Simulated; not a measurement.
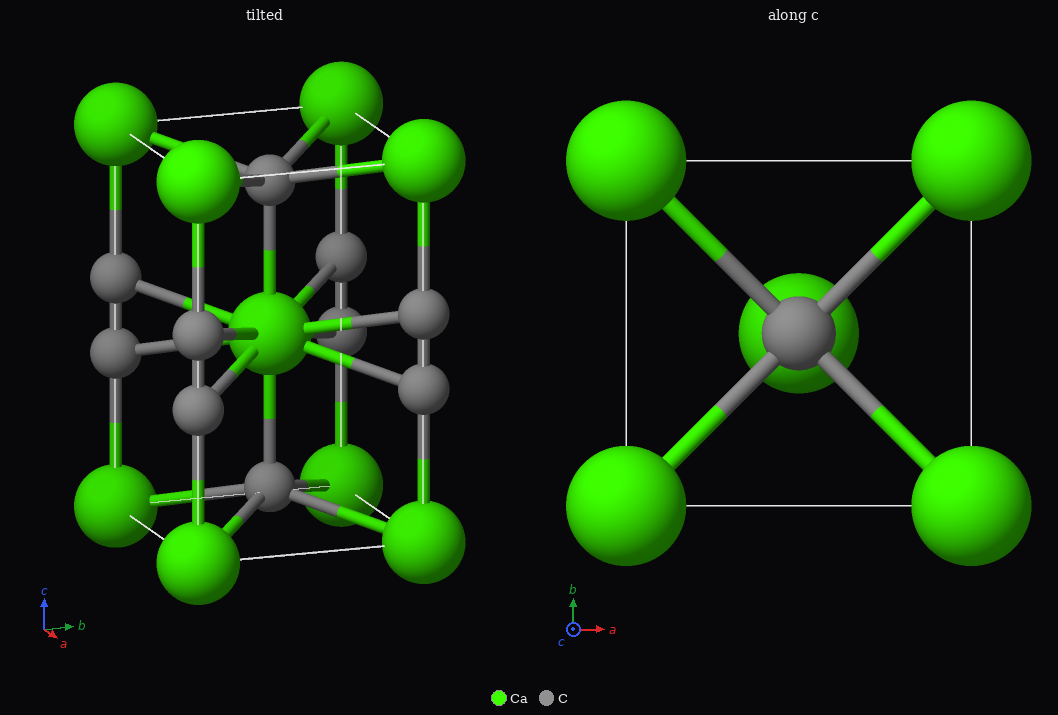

View slightly off an axis and along the c axis, drawn as a ball-and-stick model. The conventional unit cell is drawn as a box.

CaC$_{2}$, space group I4/mmm (No. 139), a = 3.890 Å, b = 3.890 Å, c = 6.392 Å, α = 90.00°, β = 90.00°, γ = 90.00°. Its origin is a structure type filled with these elements by a generator (whether the compound takes this form wasn't checked). Earlier steps of the study, as a rule a relaxation of our own, may have changed the cell and positions, so they can lie some per cent off the listed ones. A calculation with the program used it as input.

This one geometry was computed with an electronic-structure code (DFT, plane waves, PAW) at five levels of theory: PBEsol, LDA, HSE06, PBE with spin-orbit coupling and r2SCAN.

### Which level gives the highest pressure at this volume, and what does that say about its equilibrium volume?

Highest: PBE with spin-orbit coupling (0.0 GPa), which points to the largest equilibrium volume. Lowest, with the smallest volume: LDA (-5.3 GPa). Levels within 0.5 GPa of each other can't be told apart.

### How does the band gap change with the level of theory?

LDA: a gap of 1.21 eV on the k-mesh; PBEsol: a gap of 1.24 eV on the k-mesh; PBE with spin-orbit coupling: a gap of 1.36 eV on the k-mesh; r2SCAN: a gap of 1.68 eV on the k-mesh; HSE06: a gap of 2.64 eV on the k-mesh.

### Collect the results in a table.

| level | cutoff (eV) | k-mesh of the run's cell | gap (eV) | pressure (GPa) |
| --- | --- | --- | --- | --- |
| PBEsol | 420 | 12×12×12 | 1.24 | -2.3 |
| LDA | 420 | 12×12×12 | 1.21 | -5.3 |
| HSE06 | 420 | 6×6×6 | 2.64 | -1.5 |
| PBE with spin-orbit coupling | 420 | 12×12×12 | 1.36 | 0.0 |
| r2SCAN | 500 | 12×12×12 | 1.68 | -1.4 |

Gaps are taken on the k-mesh or band path of each run.

Wall-clock times with 3 atoms in the input: LDA single point, 2.7 s; PBEsol single point, 2.7 s; r2SCAN single point, 6.9 s; HSE06 single point, 17 s; PBE single point with spin-orbit coupling, 19 s. They ran on 2 threads of Arm Neoverse V2. Launch command: `dft run input.yaml --threads 2 --pin off --max-ram 2662MiB --backend cpu --events-out ev --progress --plain --runs-dir out`. Each time covers all that its run computed. The hosts were shared, so the times are rough. The program was a development build.
